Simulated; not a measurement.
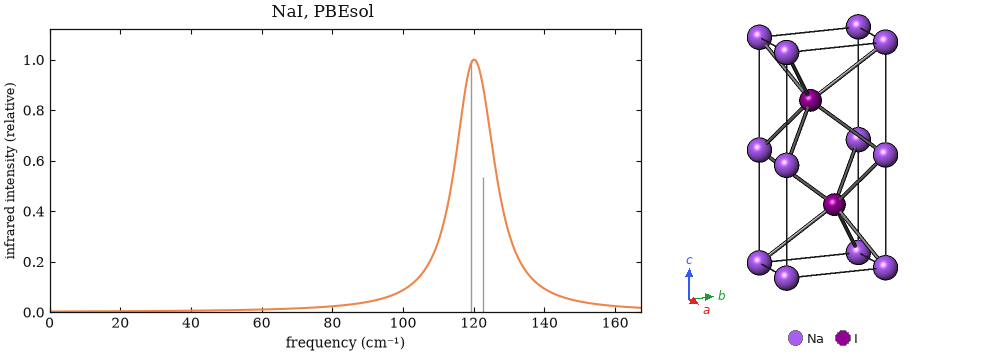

Plotted: infrared spectrum of the zone-centre phonons for NaI, space group P6_3/mmc (No. 194) (cell built by us, not taken from a database). Lines are broadened by Lorentzians of 12 cm⁻¹ full width; the spectrum is scaled to its strongest line. These are zero-field (TO) frequencies; inactive modes don't show. The conventional cell is drawn beside the plot.

Structure:
```xyz
4
Lattice="4.4598 0.0000 0.0000 -2.2299 3.8623 0.0000 0.0000 0.0000 7.6310" Properties=species:S:1:pos:R:3 pbc="T T T"
Na    0.0000    0.0000    0.0000
Na    0.0000    0.0000    3.8155
I     0.0000    2.5749    1.9078
I     2.2299    1.2874    5.7233
```

Computed with an electronic-structure code: perturbation theory at the zone centre of a relaxed insulator, optical modes (intensities summed over a level), dielectric tensors and Born charges, a negative frequency is imaginary, spin-unpolarised plane waves. Level: PBEsol.

```
            setting   value
periodic directions       3
         potentials     PAW
        wave cutoff  420 eV
             k mesh   6×6×4
```

### Which are the strongest infrared lines?

The strongest infrared line is at 119.1 cm⁻¹, followed by 122.6 (54 % of it).

The PBEsol phonon run behind this took 3.4 min of wall time on 2 threads of Intel Xeon at 2.5 GHz (Skylake/Cascade Lake), with a peak memory of 1.1 GiB. Launch command: `dft run input.yaml --threads 2 --pin off --max-ram 2211MiB --backend cpu --events-out ev --progress --plain --runs-dir out`. The host was shared, so the time is rough. The program was a development build.
